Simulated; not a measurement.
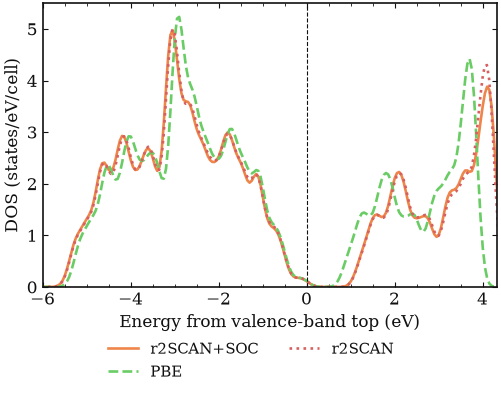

Total densities of states of HfS₂, space group P-3m1 (No. 164), 3 atoms in the cell, 1T (CdI2) bulk type, uniaxial (z) strain −4.0%, by three methods on the same cell. The curves are built from the levels of the k mesh with Gaussians 0.3 eV wide, which also blur the band edges. Each is counted from its own valence-band top.

What changes from one method to the other?

r2SCAN+SOC gives a gap of 1.12 eV, PBE gives a gap of 0.82 eV and r2SCAN gives a gap of 1.13 eV. In the window shown, the tallest filled peak lies at −3.0 eV in r2SCAN+SOC, −2.9 eV in PBE and −3.0 eV in r2SCAN.

Settings. r2SCAN+SOC: DFT, r2SCAN with spin-orbit coupling, plane waves, PAW, 12×12×4 k mesh, 500 eV cutoff. PBE: DFT, PBE, plane waves, PAW, no spin polarisation, 12×12×4 k mesh, 420 eV cutoff, Fermi-Dirac smearing of 0.02 eV. r2SCAN: DFT, r2SCAN, plane waves, PAW, no spin polarisation, 12×12×4 k mesh, 500 eV cutoff.

Cost: 3 timed runs behind this (inputs of 3 atoms) needed 2 to 10 s of wall time each, on 2 threads of AMD EPYC 7R13 (Zen 3), plus one NVIDIA H100 GPU for one of the runs. The hosts were shared, so the times are rough. The program was a development build.
